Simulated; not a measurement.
System: rocksalt AgCl, space group Fm-3m (No. 225), 2 atoms in the primitive cell; at the first point, cubic a = 5.447 Å, relaxed at zero pressure beforehand. The cell is squeezed uniformly and kept in this structure, whether or not it stays the stable one. PBEsol, all-electron LAPW, no spin polarisation, no spin-orbit coupling, 15×15×15 k mesh, Fermi-Dirac smearing of 0.08 eV.

> How will the gap change from 0 GPa to 519 GPa?

The gap first widens from 0.75 eV to 1.12 eV at 75 GPa, then narrows and closes on the mesh between 159 GPa and 345 GPa.

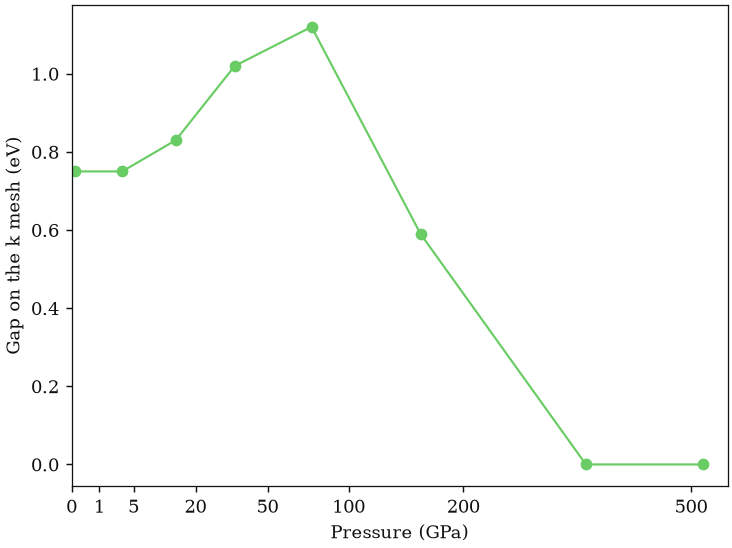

Smallest gap on the k mesh (the pressure axis goes as the square root).

```csv
pressure,gap (eV),V/V0
0 GPa,0.75,1.00
3 GPa,0.75,0.95
14 GPa,0.83,0.85
35 GPa,1.02,0.75
75 GPa,1.12,0.65
159 GPa,0.59,0.55
345 GPa,none,0.45
519 GPa,none,0.40
```

LDA, GGA and most meta-GGA functionals understate gaps. A mesh with an odd division misses points of the zone boundary, where band edges can lie.

Cost: 8 timed runs behind this (inputs of 2 atoms) needed 19 to 39 s of wall time each (median 25 s), on one thread of Arm Neoverse V1. The hosts were shared with other jobs. The program was a development build.
